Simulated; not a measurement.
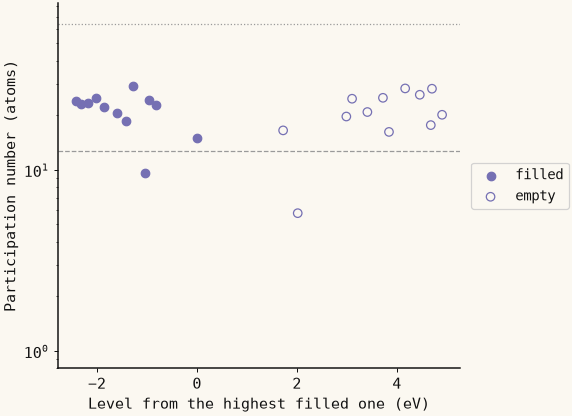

Levels near the gap of a 64-atom cell against the number of atoms over which each spreads (dotted: all atoms; dashed: a fifth of them).

Structure: B₃₂N₃₂ (amorphous cell), 64 atoms in the cell; a = 7.79 Å, b = 7.79 Å, c = 7.79 Å, α = 90.00°, β = 90.00°, γ = 90.00°.

Level of theory: DFT, HSE06, PAW, plane waves, one k point, Γ, 420 eV cutoff.

> Which of these levels are localised (under the dashed line)?

2 of the 24 levels shown spread over less than a fifth of the cell: −1.04 eV (filled, over about 10 atoms, mostly N) and 2.02 eV (empty, over about 6 atoms, mostly N).

> How far apart are the highest filled and the lowest empty level?

The lowest empty level lies 1.72 eV above the highest filled one.

One k point in a finite cell, so levels carry errors of tenths of an eV.

The HSE06 single point behind this (64 atoms in its input) took 8.5 s of wall time on one NVIDIA GB300 GPU, with 8 threads of Arm Neoverse V2. The host was shared, and the program was a development build.
